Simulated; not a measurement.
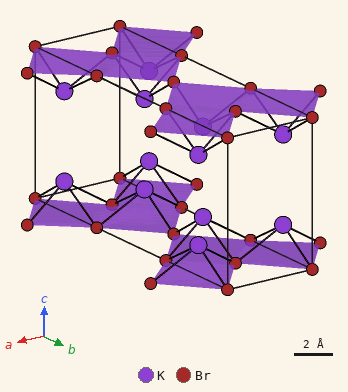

This is the input geometry for a relaxation of crystalline K$_{4}$Br$_{3}$ (a generated structure, set up in Cmmm). Style: polyhedral. Shown: the conventional cell (2 times the calculation's cell), from a free direction. Lengths and directions refer to the drawn axes.

Method: DFT PBE, scalar-relativistic, plane waves, PAW.

Input file:
```yaml
crystal:
  lattice:
    - [2.7882676841, -8.9020536434, 0.0]
    - [2.7882676841, 8.9020536434, 0.0]
    - [0.0, 0.0, 8.6495700684]
  atoms:
    - { symbol: K, position: [0.8483286939, 0.1516713061, 0.2025924287] }
    - { symbol: K, position: [0.1516713061, 0.8483286939, 0.2025924287] }
    - { symbol: K, position: [0.8483286939, 0.1516713061, 0.7974075713] }
    - { symbol: K, position: [0.1516713061, 0.8483286939, 0.7974075713] }
    - { symbol: Br, position: [0.0, 0.0, 0.0] }
    - { symbol: Br, position: [0.3205294734, 0.6794705266, 0.0] }
    - { symbol: Br, position: [0.6794705266, 0.3205294734, 0.0] }
basis:
  ecutwfc: 420
kpoints:
  mp_grid: { grid: [8, 8, 6] }
hamiltonian:
  xc: pbe
scf:
  occupations: { method: gaussian, width: 0.1 }
output:
  forces: true
  stress: true
  eigenvalues: true
relax:
  adjacent_minimum: "off"
  f_tol: 0.01
  max_steps: 80
  cell: { stress_tol: 0.05 }
```

Command:
```bash
dft run input.yaml --threads 1 --pin off --max-ram 2560MiB --backend cpu --events-out ev --progress --plain --runs-dir out
```

Predict the outcome.

Over 3 accepted moves (4 points after the start) the energy falls by 0.1 meV per atom. The largest force component goes from 0.014 to 0.0064 eV/Å. The pressure goes from 0.02 to 0.00 GPa. The SCF was repeated once at an unchanged geometry on a basis and grid sized afresh for the cell, which shifted the energy by less than 0.05 meV per atom at most. The largest moves relative to the cell, 0.012 Å, are those of K1, K2, K3 and K4. K4 goes along [0 1 −1]. By element the largest moves are K 0.012 Å, Br 0.011 Å. The drawn cell changes at constant volume: a 5.577 → 5.539 Å (−0.7 %), b 17.804 → 17.882 Å (+0.4 %), c 8.650 → 8.672 Å (+0.3 %). Near-neighbour distances that change, for instance: K1–Br7 3.480 → 3.515 Å, K1–K3 3.505 → 3.525 Å, K1–Br6 3.330 → 3.320 Å, K1–Br5 3.219 → 3.226 Å. The space group stays Cmmm (No. 65). The run took 3 min on 1 thread of AMD EPYC 9R14 (Zen 4) (shared host), peak memory 1.3 GiB.

Step by step:

```csv
step,"E − E(0), meV/atom","largest force component, eV/Å","pressure, GPa","volume, Å³/atom",note
0,0.00,0.0143,0.02,61.341,
1,-0.04,0.0112,0.01,61.330,
2,-0.12,0.0032,0.00,61.312,
3,-0.12,0.0064,0.00,61.356,
4,-0.12,0.0064,0.00,61.356,"same geometry, new basis"
```

The structure at the end:

```
K Br
1.0
     2.76957   -8.94077    0.00000
     2.76957    8.94077    0.00000
     0.00000    0.00000    8.67236
K Br
4 3
Direct
  0.84890 0.15110 0.20326
  0.15110 0.84890 0.20326
  0.84890 0.15110 0.79674
  0.15110 0.84890 0.79674
  0.00000 0.00000 0.00000
  0.32114 0.67886 0.00000
  0.67886 0.32114 0.00000
```

Limits of the set-up: without a dispersion correction the spacing of layers or molecules that only dispersion holds together is unreliable.
